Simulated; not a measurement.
**Band-structure calculation, with input and output: MgZnO$_{2}$ (part 1 of 2)**

MgZnO$_{2}$ (Cmmm, 4 atoms in the cell), computed with DFT, HSE06, plane waves, PAW, no spin polarisation (unnamed code).

The structure was built on a prototype by a generator; it need not be a known phase. The geometry comes from this level: r2SCAN (a point of a series of strains). It belongs to a series of runs on one base structure; here: shear_xy strain +1.4%. Figures and captions count atoms from 1; the log counts them from 0 in places.

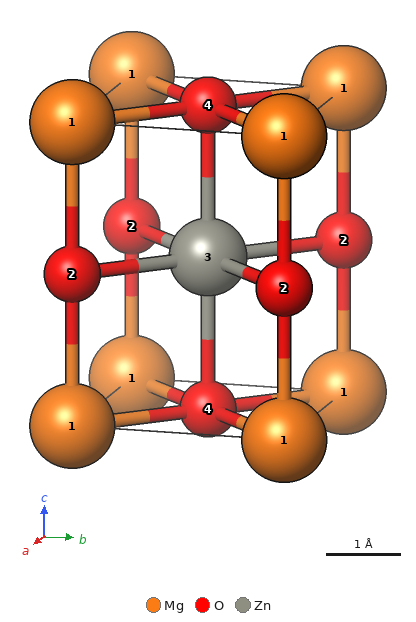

The input geometry (ball-and-stick view of the cell of the calculation, seen slightly off an axis; atoms are numbered from 1 in the order of the input).

Input file:
```yaml
crystal:
  lattice:
    - [2.9993138445, 0.0205452998, 0.0]
    - [0.0205452998, 2.9993138445, 0.0]
    - [0.0, 0.0, 4.2340485835]
  atoms:
    - { symbol: Mg, position: [0.0, 0.0, 0.0] }
    - { symbol: O, position: [0.0, 0.0, 0.5] }
    - { symbol: Zn, position: [0.5, 0.5, 0.5] }
    - { symbol: O, position: [0.5, 0.5, 0.0] }
kpoints:
  mp_grid: { grid: [6, 6, 4] }
  band_path:
    path:
      - [0.0, 0.0, 0.0]
      - [0.0, 0.5, 0.0]
      - [0.5, 0.5, 0.0]
      - [0.0, 0.0, 0.5]
      - [0.0, 0.5, 0.5]
      - [0.5, 0.5, 0.5]
    npoints: 1
hamiltonian:
  xc: hse06
scf:
  occupations: { method: fixed }
  n_extra_bands: 5
output:
  forces: true
  stress: true
  eigenvalues: true
  write_density: true
  write_potential: true
  elf: true
  volumetric_format: npy
```

Run on 4 threads of an x86-64 CPU, shared host.

Command:
```bash
dft run input.yaml --threads 4 --pin off --max-ram 3686MiB --backend cpu --events-out ev --progress --plain --runs-dir out
```

What the program printed:
```
Warning: output.stress: scf.convergence.dr2_threshold = 1e-7 eV (the SCF's general default) is looser than the 4e-10 eV advised for a printed stress (1e-10 eV for each atom of the cell: 4). What an SCF threshold leaves in a stress goes as its square root, and in the free energy as the threshold itself, and one threshold admits the most on a small cell: of the crystals measured, under no hybrid functional and no lock of the moments, on runs that ended without the residual-converged pass, on stresses that held no estimate of that error, the worst erred by over 100 MPa in a component at 1e-7 eV an atom and by under 5 at 1e-10. Set scf.convergence.dr2_threshold to 4e-10 eV or tighter. The threshold is an SCF's pass mark: one that does not reach it within its budget of iterations ends unconverged, or closes short of it on a stop that the run arms, and scf.convergence.dr2_threshold's page says what that costs each kind of run
Warning: output.stress: scf.exx.energy_threshold = 1e-6 eV is looser than the 4e-8 eV advised for a stress under a hybrid functional (1e-8 eV for each atom of the cell: 4). Every SCF of the exchange loop can meet its threshold on dr2 while the loop round them stops early: no threshold on dr2 bounds what that leaves in the stress. Set scf.exx.energy_threshold to 4e-8 eV or tighter. The threshold is the loop's pass mark: a loop that does not reach it within its budget of cycles ends unconverged, and scf.exx.energy_threshold's page has the law
scf.n_extra_bands = 5 over 17 filled bands (N_el = 34.0): the run solves 22 bands
Engine: dft, x86_64-unknown-linux-gnu
Pseudopotentials: kind: paw
Pseudopotential: Mg, paw, valence charge 10, recommended cutoff 420 eV (normal), Mg.paw
Pseudopotential: O, paw, valence charge 6, recommended cutoff 420 eV (normal), O.paw
Pseudopotential: Zn, paw, valence charge 12, recommended cutoff 420 eV (normal), Zn.paw
Functional definition: HSE06
  parameter a = 0.25
  parameter omega = 0.11/bohr
  exchange = pbe_x - a*pbe_x_sr(omega) + a*exact_x_sr(omega)
  correlation = pbe_c
davidson cushion auto → on  (no smearing: the cushion is to keep the highest requested band from converging to the state above it; pin scf.eigensolver.cushion to override)
Crystal: 4 atoms, lattice volume = 38.087 Å³
Basis set: ecut = 420 eV, 715 PW (Γ), exchange–correlation on 48×48×60 points (8 copies of the dense FFT grid, shifted against one another)
Bands: 22, of which v1, the nominal top of the filled ones, is band 17 counted from 1 (16 counted from 0)
Symmetry: 8 space group operations
Space group: Cmmm (ITA 65), of the structure as read, at distance tolerance 3.4e-5 Å
k-points: 39 of 144
Non-local potential: Mg, projectors of the file, l = 0: 3, l = 1: 2, l = 2: 1
Non-local potential: O, projectors of the file, l = 0: 2, l = 1: 2, l = 2: 1
Non-local potential: Zn, projectors of the file, l = 0: 2, l = 1: 2, l = 2: 3, l = 3: 1
PAW form: soft (Blöchl's): semilocal exchange-correlation on the pseudo side does not see the compensation charge
PAW frozen core: Mg, regenerated for the run's functional, and the local potential with it (the file was generated under x = pbe(κ = 0.804, μ = 0.2195149727645171), c = pbe(β = 0.06672455060314922))
PAW frozen core: O, regenerated for the run's functional, and the local potential with it (the file was generated under x = pbe(κ = 0.804, μ = 0.2195149727645171), c = pbe(β = 0.06672455060314922))
PAW frozen core: Zn, regenerated for the run's functional, and the local potential with it (the file was generated under x = pbe(κ = 0.804, μ = 0.2195149727645171), c = pbe(β = 0.06672455060314922))
PAW one-centre angular grid: Mg, 110 points (default); XC on 96 Gauss nodes
PAW one-centre angular grid: O, 110 points (default); XC on 96 Gauss nodes
PAW one-centre angular grid: Zn, 590 points (default); XC on 64 Gauss nodes
Initial density: superposition of atomic densities (neutral atoms: chi_scale 0, normalization atom), corrected by the library's trained network
Initial wavefunctions: pseudopotential atomic-orbital guess
Functional: x = pbe(κ = 0.804, μ = 0.2195149727645171), c = pbe(β = 0.06672455060314922), warm-up for x = pbe(κ = 0.804, μ = 0.2195149727645171) + 0.25 (exact − pbe) at short range (hse, ω = 0.20786987370883472 Å⁻¹), c = pbe(β = 0.06672455060314922); HSE06 as pw.x's `hse` composes it (authors' and Libxc's form: `xc: wpbeh`)
SCF iter   1: F=—  HF=-6380.679343 eV  |F-HF|=—  |Δ(HF+E_count)|=         —  Δρ=2.99e-3  dr2=1.68e-3  ethr=1.77e-3  ⟨swp⟩=8.7  Hψ=4085  notcnv=0
preconditioner: auto → none  [insulator: Δε(μ)=1.672 eV  Ē_g=15.201 eV  n_scr=14 (ndim 8)  ℏωp=30.7 eV  f_vac=0.000]
SCF iter   2: F=—  HF=-6380.679541 eV  |F-HF|=—  |Δ(HF+E_count)|=   1.98e-4  Δρ=1.31e-3  dr2=4.50e-4  ethr=4.93e-6  ⟨swp⟩=4.3  Hψ=3169  notcnv=0  defer=1
iter 3 solved again at ethr=5.92e-8 eV; its pass at ethr=1.32e-6 eV (dr2=2.01e-5 eV) is discarded
SCF iter   3: F=-6380.679363 eV  HF=-6380.679309 eV  |F-HF|=5.39e-5  |Δ(HF+E_count)|=   2.31e-4  Δρ=3.71e-4  dr2=2.02e-5  ethr=5.92e-8  ⟨swp⟩=2.1  Hψ=4467  notcnv=0  defer=1
SCF 1 stopped early in 3 iterations: F = -6380.679363 eV  dr2 = 2.02e-5
  greatest PAW one-centre occupation: 1.000 electrons in one spin orbital (limit 2), on the Mg atom at site 0 (counted from 0), in its partial waves of l = 0
Initial density: handed on by an earlier stage of this run
Initial wavefunctions: those handed on with the density
Functional: x = pbe(κ = 0.804, μ = 0.2195149727645171) + 0.25 (exact − pbe) at short range (hse, ω = 0.20786987370883472 Å⁻¹), c = pbe(β = 0.06672455060314922); HSE06 as pw.x's `hse` composes it (authors' and Libxc's form: `xc: wpbeh`)
Exchange kernel: α = 0.2500, screened, ω = 0.2079 Å⁻¹, Wigner–Seitz truncation, v(0) = 1041.2967 eV·Å³, q-mesh 6×6×4, nearest image of the exchange supercell L = 16.94 Å, pair-density grid 15×15×24, without the augmentation charges, whose exchange is taken in its separable form by FFT convolution over the k-point mesh (sized by the pseudopotential files, 24×24×30 at the most), smooth part of the exact exchange by density-matrix convolution
Frozen-core exchange: fock
SCF iter   1: F=—  HF=-6380.820136 eV  |F-HF|=—  |Δ(HF+E_count)|=         —  Δρ=2.09e-2  dr2=8.01e-2  ethr=5.93e-7  ⟨swp⟩=6.8  Hψ=4503  notcnv=0
preconditioner: auto → none  [insulator: Δε(μ)=3.484 eV  Ē_g=18.077 eV  n_scr=14 (ndim 8)  ℏωp=30.7 eV  f_vac=0.000]
SCF iter   2: F=—  HF=-6380.793792 eV  |F-HF|=—  |Δ(HF+E_count)|=   2.63e-2  Δρ=4.02e-3  dr2=5.15e-3  ethr=5.93e-7  ⟨swp⟩=5.0  Hψ=3587  notcnv=0
SCF iter   3: F=—  HF=-6380.806223 eV  |F-HF|=—  |Δ(HF+E_count)|=   1.24e-2  Δρ=5.13e-3  dr2=4.39e-3  ethr=5.93e-7  ⟨swp⟩=4.2  Hψ=3418  notcnv=0
SCF iter   4: F=—  HF=-6380.805457 eV  |F-HF|=—  |Δ(HF+E_count)|=   7.66e-4  Δρ=1.86e-3  dr2=5.23e-4  ethr=5.93e-7  ⟨swp⟩=4.0  Hψ=2941  notcnv=0
SCF iter   5: F=—  HF=-6380.805967 eV  |F-HF|=—  |Δ(HF+E_count)|=   5.09e-4  Δρ=7.10e-4  dr2=1.10e-4  ethr=5.93e-7  ⟨swp⟩=3.1  Hψ=2313  notcnv=0
SCF iter   6: F=—  HF=-6380.805923 eV  |F-HF|=—  |Δ(HF+E_count)|=   4.39e-5  Δρ=2.38e-4  dr2=2.24e-5  ethr=3.12e-7  ⟨swp⟩=3.3  Hψ=2553  notcnv=0
SCF iter   7: F=-6380.805915 eV  HF=-6380.805917 eV  |F-HF|=2.03e-6  |Δ(HF+E_count)|=   5.85e-6  Δρ=3.48e-5  dr2=4.17e-6  ethr=5.40e-8  ⟨swp⟩=3.0  Hψ=2176  notcnv=0
SCF 2 stopped early in 7 iterations: F = -6380.805915 eV  dr2 = 4.17e-6
hybrid outer 1: dexx = +1.613e-2 eV, tail = 8.48e-5 eV
Exchange kernel: α = 0.2500, screened, ω = 0.2079 Å⁻¹, Wigner–Seitz truncation, v(0) = 1041.2967 eV·Å³, q-mesh 6×6×4, nearest image of the exchange supercell L = 16.94 Å, pair-density grid 15×15×24, without the augmentation charges, whose exchange is taken in its separable form by FFT convolution over the k-point mesh (sized by the pseudopotential files, 24×24×30 at the most), smooth part of the exact exchange by density-matrix convolution
Frozen-core exchange: fock
SCF iter   1: F=—  HF=-6380.805149 eV  |F-HF|=—  |Δ(HF+E_count)|=         —  Δρ=1.15e-4  dr2=2.70e-6  ethr=1.25e-6  ⟨swp⟩=2.8  Hψ=1964  notcnv=0
preconditioner: auto → none  [insulator: Δε(μ)=3.487 eV  Ē_g=17.925 eV  n_scr=14 (ndim 8)  ℏωp=30.7 eV  f_vac=0.000]
SCF iter   2: F=—  HF=-6380.805150 eV  |F-HF|=—  |Δ(HF+E_count)|=   5.40e-7  Δρ=1.77e-5  dr2=2.50e-7  ethr=7.28e-9  ⟨swp⟩=4.0  Hψ=2927  notcnv=0
SCF iter   3: F=—  HF=-6380.805151 eV  |F-HF|=—  |Δ(HF+E_count)|=   1.08e-6  Δρ=1.74e-5  dr2=6.39e-8  ethr=1.99e-10  ⟨swp⟩=4.1  Hψ=3064  notcnv=0
SCF iter   4: F=-6380.805151 eV  HF=-6380.805151 eV  |F-HF|=3.53e-9  |Δ(HF+E_count)|=   1.56e-8  Δρ=3.71e-6  dr2=7.00e-9  ethr=1.59e-10  ⟨swp⟩=3.0  Hψ=2282  notcnv=0
SCF 3 converged in 4 iterations: F = -6380.805151 eV  dr2 = 7.00e-9
  Residual-converged pass: ⟨swp⟩=3.0  Hψ=1901  notcnv=0  max |occ|·‖R‖ = 2.4e-6 eV (tolerance 2.4e-6 eV)  dr2=6.99e-9  dr2_onsite=4.28e-10  max |Δocc| = 0.0e0
```

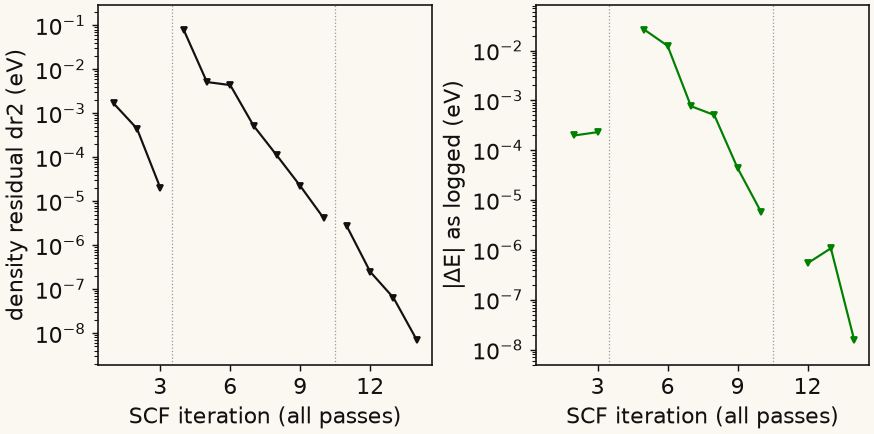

Convergence of the self-consistent field: density residual dr2 and size of the energy change against the SCF iteration. The run starts with a semilocal functional; after that each stretch between dotted lines is one SCF of the hybrid functional between two exact rebuilds of the exchange operator by the outer loop. Early passes are stopped at a loose threshold. The passes take 3, 7 and 4 iterations.

```
hybrid outer 2: dexx = +1.048e-6 eV, tail = 4.04e-8 eV, Δε = 6.19e-3 eV (about 1.94e-4 eV left of the loop's levels)
NSCF: frozen V_eff on 6 k-points
hybrid SCF converged: 2 outer / 11 inner (+3 warm-up), last move |dexx| = 1.05e-6 eV, tail = 4.04e-8 eV
Stability not checked: this state was not tested for a lower state beside it, because the functional holds exact exchange (a hybrid, or Hartree-Fock), whose exchange loop this test does not read (fock_operator; see scf.lower_state_search)
Free energy (F): -6380.805151 eV
Frozen-core exchange: fock
Harris-Foulkes:  -6380.805151 eV  (|F-HF|=3.53e-9)
Internal energy: -6380.805151 eV  (E = F + TS)
E sigma→0 (E₀):  -6380.805151 eV
Fermi energy:    8.509475 eV
--- Per-component energies (eV) ---
  E_band       = -295.843036
  E_kinetic    = 564.337520
  E_local      = -3323.601308  (includes V_loc(G=0)·N_el)
  E_nonlocal   = 813.674968
  E_hartree    = 1266.967145
  E_xc         = -252.094366
  E_vxc        = -223.470421  (∫ρ·V_xc dr)
  E_exx        = -132.963816  (= α·E_x^exact, valence–valence)
  E_paw        = -2376.347030  (= ΣΔE_a)
  E_vpaw       = -394.795889  (= ΣTr[D̂ρ^β])
  E_aug_tail   = 0.004490  (compensation charges beyond the density's cutoff)
  E_ewald      = -2941.335221
  E_core_change = 0.552466  (= ΣΔE_core)
  E_smearing   = -0.000000  (= −TS)
  E_closure    = 0.000001  (closes the sum)
  Σ components = -6380.805151   (vs F -6380.805151, Δ=0.00e0)
```

The HSE06 single point behind this (4 atoms in its input) took 30 s (wall time) on 4 threads (processor not recorded). The unnamed code was a development build.
